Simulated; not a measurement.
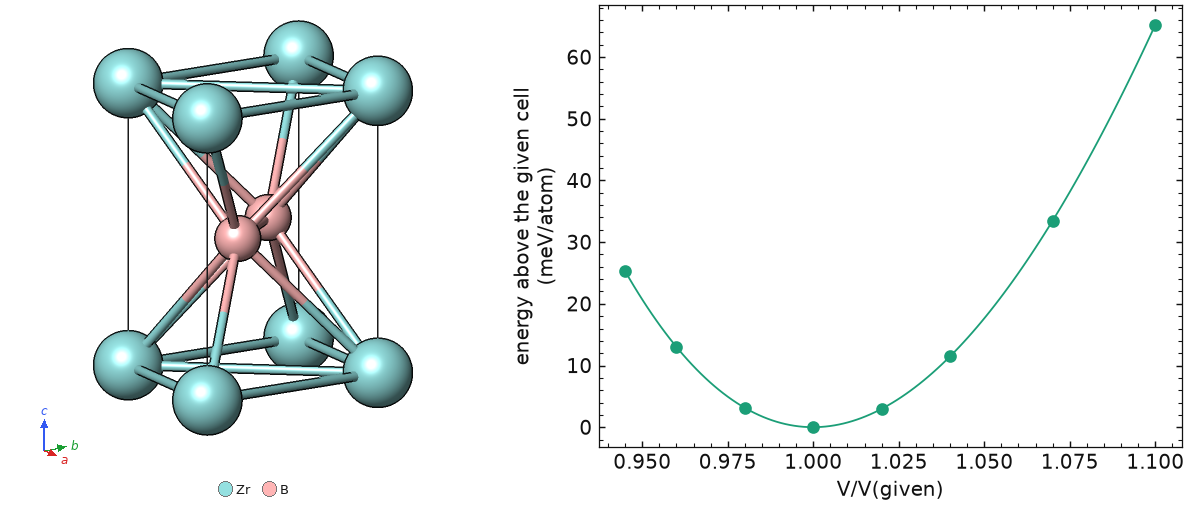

Plotted: energy above the given cell against V/V(given) for ZrB₂, space group P6/mmm (No. 191) (cell built by us, not taken from a database). The conventional cell is drawn beside the plot.

Cell as given: a = 3.171 Å, b = 3.171 Å, c = 3.543 Å, α = 90.00°, β = 90.00°, γ = 120.00°; 3 atoms.

Method: plane-wave density functional theory, PAW datasets, Gaussian smearing 0.05 eV: equation of state, the given cell scaled in volume with shape and atoms relaxed at each volume (as far as symmetry leaves them free); third-order Birch-Murnaghan fit. Level: PBE, no spin polarisation.

- PAW set: soft_2
- wave cutoff: 420 eV
- k mesh: 12×12×10
- symmetry use: detected

V(given) is 10.28 Å³/atom.

Question: Give the fitted equation-of-state parameters.

Answer: A third-order Birch–Murnaghan fit gives V0 = 10.28 Å³/atom, B0 = 238 GPa and B′ = 4.0.

Question: Is there a gap?

Answer: No, the levels on the k mesh show a metal at every point.

Wall time of the runs with 3 atoms in the input, where recorded: PBE fixed-volume relaxation (7 runs), 6.7 to 11 s each; PBE single point, 20 s. They ran on 2 threads of Arm Neoverse N1. This isn't a like-for-like benchmark. The hosts were shared, and the program was a development build.
